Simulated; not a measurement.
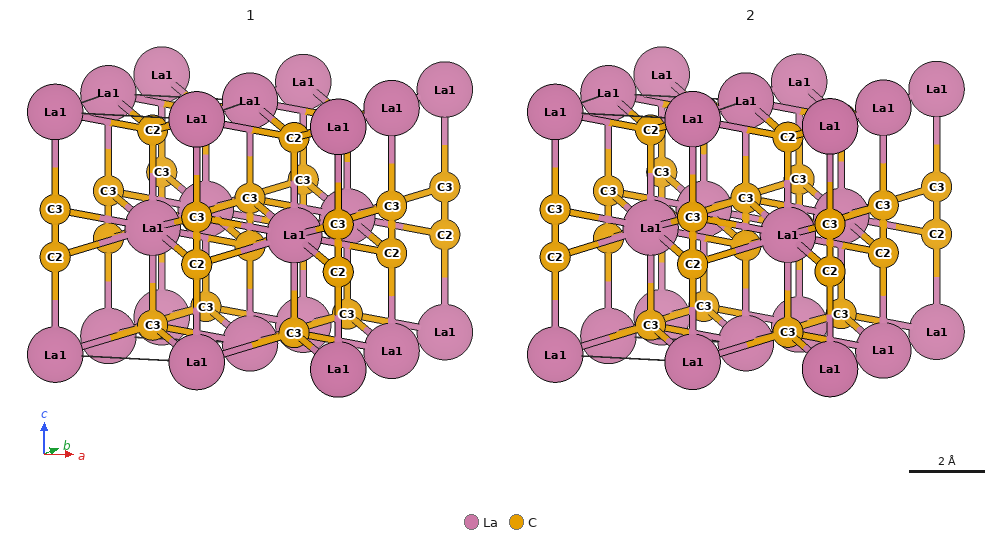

Two geometries of crystalline LaC2 (built on the CaC2 type): one is the relaxed structure, the other was perturbed away from it. A ball-and-stick model of the conventional cell (2 times the calculation's cell), repeated 2 × 2 × 1 with one cell outlined, seen slightly off an axis. Lengths and directions refer to the drawn axes.

These are results of an electronic-structure code, DFT r2SCAN, scalar-relativistic, plane waves, PAW, not measurements. Settings: plane-wave cutoff 500 eV; k-point mesh 12 × 12 × 12; occupations gaussian; smearing width 0.05 eV; no spin polarisation.

Q: Which is the distorted one, and what does the distortion cost?

A: Structure 1 is the perturbed one. The cell is strained by +3.0 % along a and none across it (volume +3.0 %), the atoms keeping their fractional coordinates. No relaxation follows. It costs 6.3 meV per atom. The pressure goes from 0.0 to −2.3 GPa. The principal stresses (compression positive) are −0.7 GPa along c, −2.2 GPa along b, −3.9 GPa along a. The largest forces, 0.011 eV/Å, act on C2 and C3. Both are metals. Among the bonded contacts that change: C–La 2.870 → 2.911 Å. The space group (tolerance 0.01 Å) goes from I4/mmm (No. 139) to Immm (No. 71).

Wall times with 3 atoms in the input: r2SCAN single point, 15 s; r2SCAN fixed-volume relaxation, 36 s. They ran on 2 threads of Intel Xeon Platinum 8259CL (Skylake/Cascade Lake). The times give a sense of scale, and aren't a controlled comparison. The hosts were shared, so the times are rough. The program was a development build.
